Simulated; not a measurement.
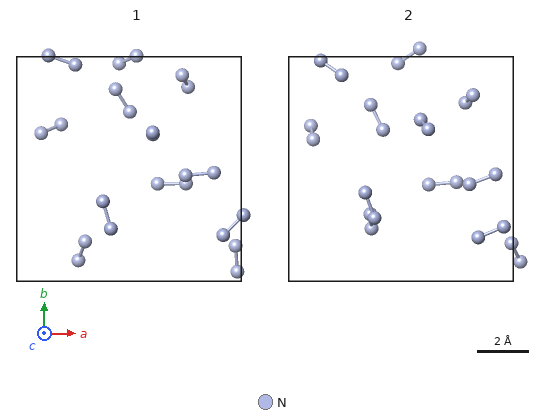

Two geometries of an amorphous cell of composition N, drawn at one scale. One is the start of a relaxation, the other its converged end. The picture is a ball-and-stick view of the cell of the calculation, seen along the c axis.

Theory: DFT PBE-D3(BJ), scalar-relativistic, plane waves, PAW. (plane-wave cutoff 420 eV; k-point mesh 1 × 1 × 1; occupations fermi dirac; smearing width 0.02 eV; no spin polarisation; atoms relaxed in a fixed cell; force threshold 0.3 eV/Å; at most 15 steps)

### Which of the two is the end point?

Structure 2 is the relaxed one. The cell holds 12 N2. The run prepares the start of a later molecular dynamics calculation, from a guessed geometry. The atom that moves furthest is an N atom (1.77 Å along [2 3 2]). The lattice vectors keep their values. Near-neighbour distances that change, for instance: N–N 1.130 → 1.102 Å. The energy falls by 116 meV per atom in 13 accepted moves (15 points after the start). Largest force component: 4 eV/Å at the start, 0.015 eV/Å at the end. The line search rejected the trial step at point 11 of the run, counted from 0. 1 step only repeated the SCF at the same geometry. The forces were under the threshold at step 8 (counted from 0), but the run went on from there. Cost: 59 s on 1 thread of Arm Neoverse V2, on a shared host, peak memory 0.52 GiB.

Limits of the set-up: the program's low-accuracy preset was used.
